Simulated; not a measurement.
**Band-structure calculation of K2ZrO3**

The run: band-structure calculation of K2ZrO3 (P-4m2, 6 atoms in the cell). Method and program: DFT PBE, scalar-relativistic, plane waves, PAW, no spin polarisation.

The structure was made by a generator, so it may or may not be a known phase.

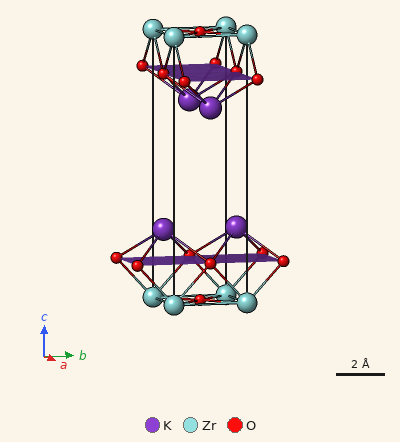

The structure (polyhedral view of the cell of the calculation, seen slightly off an axis; polyhedra are completed across the faces of the cell).

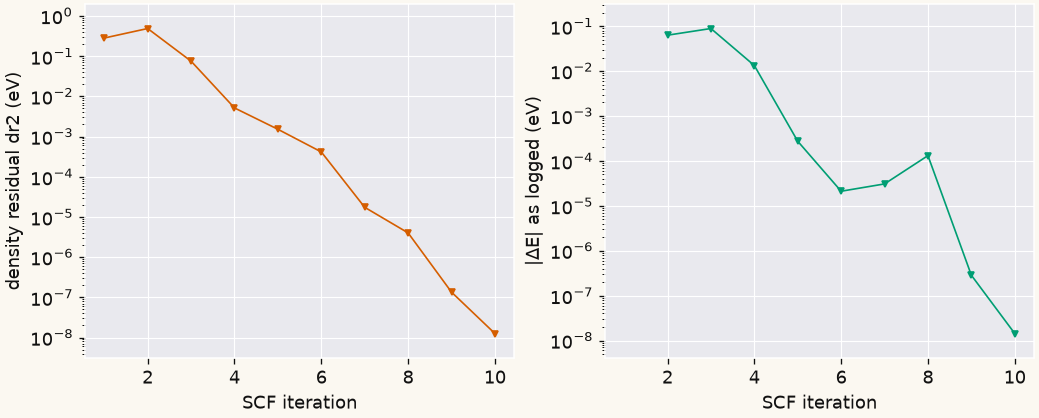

Convergence of the self-consistent field: density residual dr2 and size of the energy change against the SCF iteration. The residual falls almost steadily, with no more than small rises.

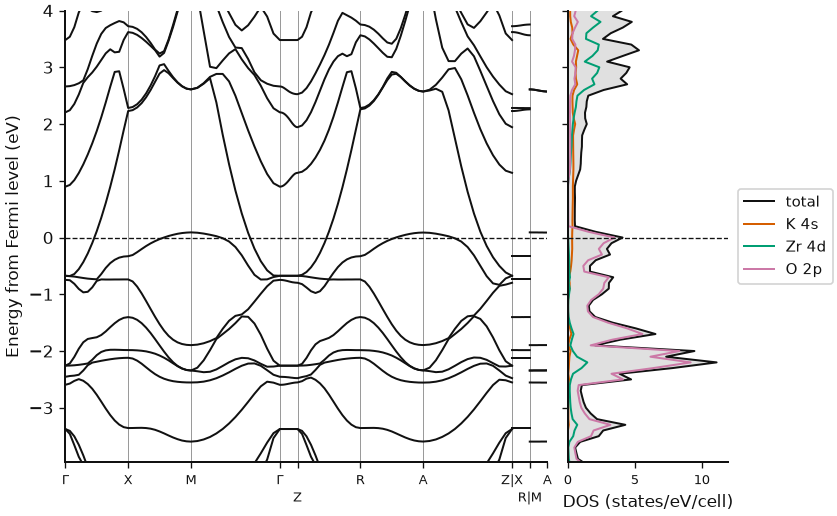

Band structure along Γ–X–M–Γ–Z–R–A–Z|X–R|M–A and density of states (projected on Löwdin-orthogonalised atomic shells), with energies from the Fermi level. Bands cross the Fermi level: a metal at this level of theory.

The input and output of the run follow.

### Input file
```yaml
crystal:
  lattice:
    - [3.190773548, 0.0, 0.0]
    - [0.0, 3.190773548, 0.0]
    - [0.0, 0.0, 11.3231228824]
  atoms:
    - { symbol: K, position: [0.0, 0.5, 0.7318795389] }
    - { symbol: K, position: [0.5, 0.0, 0.2681204611] }
    - { symbol: Zr, position: [0.0, 0.0, 0.0] }
    - { symbol: O, position: [0.5, 0.5, 0.0] }
    - { symbol: O, position: [0.0, 0.5, 0.1512635148] }
    - { symbol: O, position: [0.5, 0.0, 0.8487364852] }
basis:
  ecutwfc: 420
kpoints:
  mp_grid: { grid: [12, 12, 4] }
  band_path:
    path:
      - [[0.0, 0.0, 0.0], [0.0, 0.5, 0.0], [0.5, 0.5, 0.0], [0.0, 0.0, 0.0], [0.0, 0.0, 0.5], [0.0, 0.5, 0.5], [0.5, 0.5, 0.5], [0.0, 0.0, 0.5]]
      - [[0.0, 0.5, 0.0], [0.0, 0.5, 0.5]]
      - [[0.5, 0.5, 0.0], [0.5, 0.5, 0.5]]
    npoints: 14
hamiltonian:
  xc: pbe
scf:
  occupations: { method: gaussian, width: 0.1 }
  n_extra_bands: 15
output:
  forces: true
  stress: true
  eigenvalues: true
  populations: true
  dos: { projected: true, de: 0.02, nscf_kmesh: { grid: [15, 15, 5] } }
  bader: true
```

Run as:
```bash
dft run input.yaml --threads 1 --pin off --max-ram 2560MiB --backend cpu --events-out ev --progress --plain --runs-dir out
```

### The program's output
```
scf.n_extra_bands = 15 over 24 filled bands (N_el = 48.0): the run solves 39 bands
Engine: dft, aarch64-unknown-linux-gnu
Pseudopotentials: kind: paw
Pseudopotential: K, paw, valence charge 9, recommended cutoff 420 eV (normal), K.paw
Pseudopotential: Zr, paw, valence charge 12, recommended cutoff 420 eV (normal), Zr.paw
Pseudopotential: O, paw, valence charge 6, recommended cutoff 420 eV (normal), O.paw
Functional definition: PBE
  parameter kappa = 0.804
  parameter beta = 0.06672455060314922
  exchange = pbe_x(kappa = kappa, mu = beta*pi^2/3)
  correlation = pbe_c(beta = beta)
Crystal: 6 atoms, lattice volume = 115.281 Å³
Basis set: ecut = 420 eV, 2261 PW (Γ), exchange–correlation on 48×48×160 points (8 copies of the dense FFT grid, shifted against one another)
Bands: 39, of which v1, the nominal top of the filled ones, is band 24 counted from 1 (23 counted from 0)
Symmetry: 8 space group operations
Space group: P-4m2 (ITA 115), of the structure as read, at distance tolerance 4.9e-5 Å
k-points: 84 of 576 (time reversal used)
Non-local potential: K, projectors of the file, l = 0: 3, l = 1: 2, l = 2: 2
Non-local potential: Zr, projectors of the file, l = 0: 3, l = 1: 2, l = 2: 2, l = 3: 2
Non-local potential: O, projectors of the file, l = 0: 2, l = 1: 2, l = 2: 1
PAW form: soft (Blöchl's): semilocal exchange-correlation on the pseudo side does not see the compensation charge
PAW one-centre angular grid: K, 110 points (default); XC on 64 Gauss nodes
PAW one-centre angular grid: Zr, 590 points (default); XC on 64 Gauss nodes
PAW one-centre angular grid: O, 110 points (default); XC on 64 Gauss nodes
Initial density: superposition of atomic densities (neutral atoms: chi_scale 0, normalization atom), corrected by the library's trained network
Initial wavefunctions: pseudopotential atomic-orbital guess
Functional: x = pbe(κ = 0.804, μ = 0.2195149727645171), c = pbe(β = 0.06672455060314922)
SCF iter   1: F=—  HF=-8964.610923 eV  |F-HF|=—  |Δ(HF+E_count)|=         —  Δρ=6.37e-3  dr2=2.83e-1  ethr=1.77e-3  ⟨swp⟩=6.1  Hψ=15428  notcnv=0  defer=174
preconditioner: auto → LDOS  [metal: Δε(μ)=0.028 eV  Ē_g=14.267 eV  σ=0.100 eV  W_gap=0.16  n_scr=28 (ndim 8)  ℏωp=20.8 eV  f_vac=0.269  D(μ)=3.36/eV (n_scr^D=28)  β→1.0]
SCF iter   2: F=—  HF=-8964.673962 eV  |F-HF|=—  |Δ(HF+E_count)|=   6.30e-2  Δρ=1.64e-2  dr2=4.88e-1  ethr=5.91e-4  ⟨swp⟩=2.0  Hψ=5755  notcnv=0  defer=707
SCF iter   3: F=—  HF=-8964.585262 eV  |F-HF|=—  |Δ(HF+E_count)|=   8.87e-2  Δρ=7.00e-3  dr2=7.52e-2  ethr=5.91e-4  ⟨swp⟩=2.0  Hψ=3724  notcnv=0  defer=707
SCF iter   4: F=—  HF=-8964.572001 eV  |F-HF|=—  |Δ(HF+E_count)|=   1.33e-2  Δρ=1.54e-3  dr2=5.16e-3  ethr=1.57e-4  ⟨swp⟩=2.0  Hψ=4007  notcnv=0  defer=707
SCF iter   5: F=—  HF=-8964.571727 eV  |F-HF|=—  |Δ(HF+E_count)|=   2.74e-4  Δρ=1.18e-3  dr2=1.52e-3  ethr=1.08e-5  ⟨swp⟩=1.3  Hψ=2720  notcnv=0  defer=690
SCF iter   6: F=—  HF=-8964.571706 eV  |F-HF|=—  |Δ(HF+E_count)|=   2.11e-5  Δρ=6.42e-4  dr2=4.15e-4  ethr=3.17e-6  ⟨swp⟩=1.1  Hψ=2767  notcnv=0  defer=661
SCF iter   7: F=—  HF=-8964.571675 eV  |F-HF|=—  |Δ(HF+E_count)|=   3.07e-5  Δρ=1.34e-4  dr2=1.74e-5  ethr=8.64e-7  ⟨swp⟩=2.0  Hψ=3456  notcnv=0  defer=643
SCF iter   8: F=—  HF=-8964.571544 eV  |F-HF|=—  |Δ(HF+E_count)|=   1.31e-4  Δρ=5.21e-5  dr2=4.02e-6  ethr=3.62e-8  ⟨swp⟩=2.0  Hψ=4479  notcnv=0  defer=593
SCF iter   9: F=—  HF=-8964.571544 eV  |F-HF|=—  |Δ(HF+E_count)|=   2.84e-7  Δρ=1.12e-5  dr2=1.35e-7  ethr=8.38e-9  ⟨swp⟩=2.2  Hψ=3887  notcnv=0  defer=593
SCF iter  10: F=-8964.571544 eV  HF=-8964.571544 eV  |F-HF|=1.32e-9  |Δ(HF+E_count)|=   1.43e-8  Δρ=2.94e-6  dr2=1.26e-8  ethr=2.08e-10  ⟨swp⟩=10.4  Hψ=15531  notcnv=0
SCF 1 converged in 10 iterations: F = -8964.571544 eV  dr2 = 1.26e-8
  greatest PAW one-centre occupation: 0.995 electrons in one spin orbital (limit 2), on the Zr atom at site 2 (counted from 0), in its partial waves of l = 0
NSCF: frozen V_eff on 129 k-points
NSCF: frozen V_eff on 108 k-points
SCF converged after 10 iterations
Free energy (F): -8964.571544 eV
Harris-Foulkes:  -8964.571544 eV  (|F-HF|=1.32e-9)
Internal energy: -8964.554033 eV  (E = F + TS)
E sigma→0 (E₀):  -8964.562788 eV
Entropy (-TS):   -0.017510 eV (-2.918 meV/atom)
Fermi energy:    6.977919 eV
--- Per-component energies (eV) ---
  E_band       = -366.620618
  E_kinetic    = 1367.436269
  E_local      = -7480.652465  (includes V_loc(G=0)·N_el)
  E_nonlocal   = 246.633484
  E_hartree    = 3274.507719
  E_xc         = -656.059954
  E_vxc        = -806.837502  (∫ρ·V_xc dr)
  E_paw        = -4989.497676  (= ΣΔE_a)
  E_vpaw       = -242.219913  (= ΣTr[D̂ρ^β])
  E_aug_tail   = 0.007261  (compensation charges beyond the density's cutoff)
  E_ewald      = -726.928673
  E_smearing   = -0.017510  (= −TS)
  E_closure    = -0.000000  (closes the sum)
  Σ components = -8964.571544   (vs F -8964.571544, Δ=0.00e0)
--- Forces (eV/Å), atoms counted from 1 ---
  atom   1  K      0.00000000    -0.00000000    -0.00003713
  atom   2  K      0.00000000     0.00000000     0.00003713
  atom   3  Zr    -0.00000000    -0.00000000     0.00000000
  atom   4  O     -0.00000000     0.00000000     0.00000000
  atom   5  O     -0.00000000     0.00000000     0.00076157
  atom   6  O     -0.00000000    -0.00000000    -0.00076157
  max |Σ_I F_I| component: 3.70e-16 eV/Å
--- Stress (GPa, compression-positive) ---
        0.003642       0.000000       0.000000
        0.000000       0.003642       0.000000
        0.000000       0.000000       0.026608
  P = ⅓ Tr σ = 0.0113 GPa (0.113 kbar)
--- Band table (eV; the first three rows and the last of 84) ---
  k-point 0: bands = ["-42.3122", "-23.4848", "-23.4827", "-20.3307", "-20.0644", "-20.0644", "-11.8558", "-9.6642", "-9.3400", "-6.7646", "-6.7548", "-6.4832", "-6.4832", "-6.4380", "-6.4380", "3.0167", "3.6037", "3.6037", "4.3824", "4.5243", "4.7200", "4.7200", "6.2318", "6.3041", "6.3041", "7.8742", "9.1842", "9.6404", "10.4578", "11.4837", "11.4837", "11.6869", "11.9502", "12.0647", "12.3995", "13.4093", "15.4732", "16.1002", "16.1002"]
  k-point 1: bands = ["-42.3122", "-23.4849", "-23.4826", "-20.3307", "-20.0643", "-20.0643", "-11.8558", "-9.6644", "-9.3398", "-6.7709", "-6.7486", "-6.4832", "-6.4832", "-6.4380", "-6.4380", "3.0135", "3.6037", "3.6037", "4.4015", "4.5147", "4.7199", "4.7199", "6.2060", "6.3041", "6.3041", "7.9819", "9.0776", "9.5550", "10.4578", "11.4837", "11.4837", "11.8482", "11.9729", "12.1126", "12.3893", "13.4310", "15.0845", "16.0927", "16.0927"]
  k-point 2: bands = ["-42.3122", "-23.4850", "-23.4825", "-20.3307", "-20.0644", "-20.0644", "-11.8558", "-9.6646", "-9.3396", "-6.7747", "-6.7447", "-6.4832", "-6.4832", "-6.4380", "-6.4380", "3.0101", "3.6036", "3.6036", "4.4249", "4.5002", "4.7198", "4.7198", "6.1812", "6.3039", "6.3039", "8.1182", "8.9214", "9.5040", "10.4578", "11.4837", "11.4837", "11.8925", "12.0226", "12.2744", "12.3622", "13.4631", "14.7268", "16.0858", "16.0858"]
  k-point 83: bands = ["-42.2041", "-23.2111", "-23.2111", "-20.5912", "-20.5912", "-20.1418", "-11.3617", "-9.3295", "-9.3295", "-7.3779", "-7.3699", "-7.3068", "-7.2994", "-6.7717", "-6.7717", "2.7565", "2.8704", "2.8704", "3.3826", "4.4219", "4.6365", "4.6365", "5.0833", "7.0661", "9.5510", "9.5510", "11.7019", "11.7349", "11.9082", "11.9638", "11.9638", "12.0466", "12.3956", "13.3170", "13.3921", "13.6777", "13.6777", "16.8265", "16.8265"]
--- Löwdin populations: 6 sites ---
  site symbol       q [e]
     0      K      8.2657
     1      K      8.2657
     2     Zr     10.6931
     3      O      6.5649
     4      O      6.9106
     5      O      6.9106
  spilling = 0.008110 (of n_electrons = 48.000000)
--- Bader charges: 6 sites ---
  site symbol  charge [e]  shift [e]
     0      K      0.6330     0.0000
     1      K      0.6330     0.0000
     2     Zr      2.3745     0.0011
     3      O     -1.1735     0.0005
     4      O     -1.2334     0.0003
     5      O     -1.2334     0.0003
  estimated error of the sums over rays = 5.4e-4 e
```

### File bader_charges.tsv
```
# site	symbol	x_ang	y_ang	z_ang	partial_charge_e	electrons	volume_ang3	relative_density_drop	shared_charge_e	partial_wave_shift_e
# quadrature_error_electrons = 5.4e-4
0	K	0.0000	1.5954	8.2872	0.63295	18.36705	32.25	-	0.63295	0.00005
1	K	1.5954	0.0000	3.0360	0.63296	18.36704	32.25	-	0.63296	0.00005
2	Zr	0.0000	0.0000	0.0000	2.37450	37.62550	11.45	-	2.37450	0.00110
3	O	1.5954	1.5954	0.0000	-1.17354	9.17354	10.90	-	-1.17354	0.00050
4	O	0.0000	1.5954	1.7128	-1.23344	9.23344	14.22	-	-1.23344	0.00035
5	O	1.5954	0.0000	9.6103	-1.23343	9.23343	14.22	-	-1.23343	0.00035
```

### File populations.tsv
```
# site	symbol	l	j	q
# orbitals = lowdin
# n_electrons = 48.000000
# spilling = 0.008110
0	K	0_3S	-	1.970716
0	K	0_4S	-	0.327155
0	K	1_3P	-	5.967870
1	K	0_3S	-	1.970716
1	K	0_4S	-	0.327155
1	K	1_3P	-	5.967870
2	Zr	0_4S	-	1.942554
2	Zr	0_5S	-	0.430941
2	Zr	1_4P	-	5.980298
2	Zr	2_4D	-	2.339286
3	O	0_2S	-	1.752840
3	O	1_2P	-	4.812055
4	O	0_2S	-	1.839316
4	O	1_2P	-	5.071316
5	O	0_2S	-	1.839316
5	O	1_2P	-	5.071316
```

### Summary

| quantity | value |
| --- | --- |
| outcome | converged |
| space group (tolerance 0.01 Å) | P-4m2 (115) |
| electrons treated | 48 |
| free energy | −8964.5715 eV |
| Fermi energy | 6.978 eV |
| gap on the k-point mesh | none (metallic) |
| pressure | 0.01 GPa |
| largest force (length of the vector) | 0.001 eV/Å |
| hardware | 1 thread of Arm Neoverse V2, 240 GiB of memory available, shared host |
| wall time | 2.2 min |
| peak memory | 0.63 GiB |
